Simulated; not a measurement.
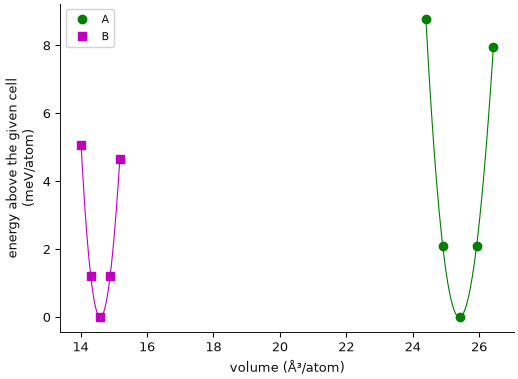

The figure compares two calculations of the energy against volume, each curve from its own zero. The first is for LaS₂, space group Fm-3m (No. 225) (cell built by us, not taken from a database).

The cell holds 3 atoms.

Computed with an electronic-structure code: plane-wave density functional theory, PAW datasets, Gaussian smearing 0.05 eV: equation of state, the given cell scaled in volume with shape and atoms relaxed at each volume (as far as symmetry leaves them free); third-order Birch-Murnaghan fit. Level: PBEsol, no spin polarisation.

- PAW set: soft_2
- wave cutoff: 420 eV
- k mesh: 8×8×8
- symmetry use: detected

In the second, S is replaced by H on all its sites, which gives LaH₂ in the same structure. The second calculation uses k mesh 10×10×10.

Q: Which of A and B is the second calculation, and what did the change do?

A: B. The equilibrium volume falls from 25.41 to 14.59 Å³/atom (−43 %) and the bulk modulus hardly changes (65.8 and 66.8 GPa).

V0 and the bulk modulus come from third-order Birch–Murnaghan fits.

Cost: 10 of the runs behind this (PBEsol single point; inputs of 3 atoms) needed 1.1 to 5.9 s of wall time each (median 1.6 s), on 4 threads (processor not recorded). The program was a development build.
